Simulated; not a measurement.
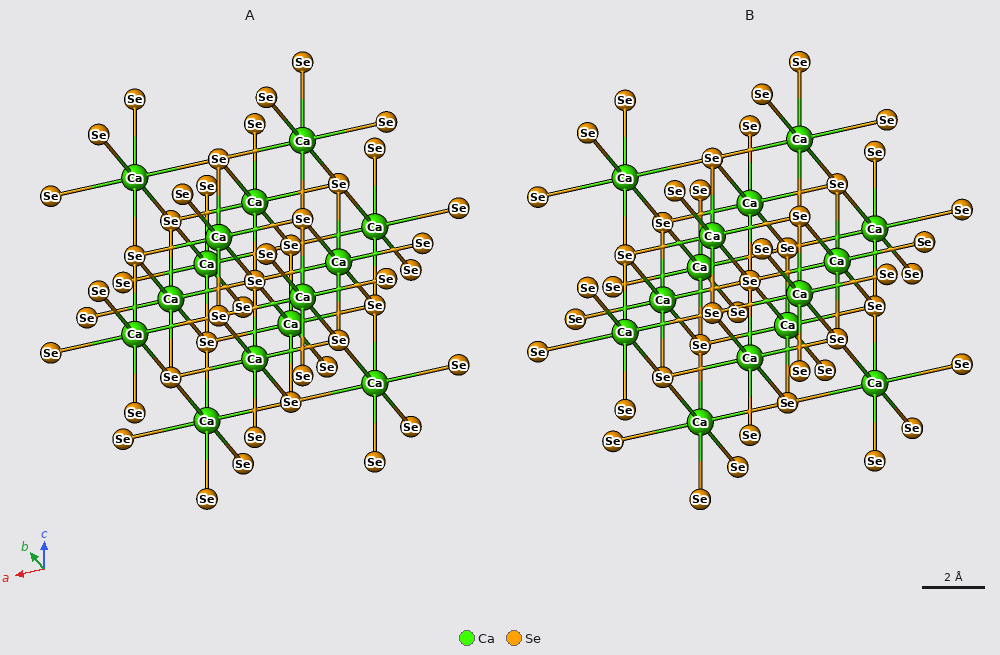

Two geometries of a crystal of CaSe (built on the rocksalt type) at its r2SCAN-relaxed geometry: one is the relaxed structure, the other was perturbed away from it. A ball-and-stick model of the conventional cell (4 times the calculation's cell), seen from a free direction. Lengths and directions refer to the drawn axes.

Theory: DFT, r2SCAN, plane waves, PAW. Set-up: plane-wave cutoff 500 eV; k-point mesh 8 × 8 × 8; occupations fixed; no spin polarisation.

Q: Which one is perturbed?

A: Structure B is the perturbed one. The cell is strained by −1.3 % along c and +4.0 % across it (volume +6.7 %). The atoms and the free axis were relaxed with r2SCAN under that strain, and this is a single point on that geometry. The energy rises by 29.0 meV per atom. The pressure goes from 0.0 to −2.7 GPa. The principal stresses (compression positive) are 0.0 GPa along c and −4.0 GPa across it. All forces vanish by symmetry. Among the bonded contacts that change: Ca–Se 2.968 → 2.928 to 3.086 Å. The space group (tolerance 0.01 Å) goes from Fm-3m (No. 225) to I4/mmm (No. 139).

Timing: of two timed runs behind this (r2SCAN single point; inputs of 2 atoms), the shorter took 13 s of wall time and the longer 17 s, on 2 threads (processor not recorded). Launch command: `dft run input.yaml --threads 2 --pin off --max-ram 2211MiB --backend cpu --events-out ev --progress --plain --runs-dir out`. The program was a development build.
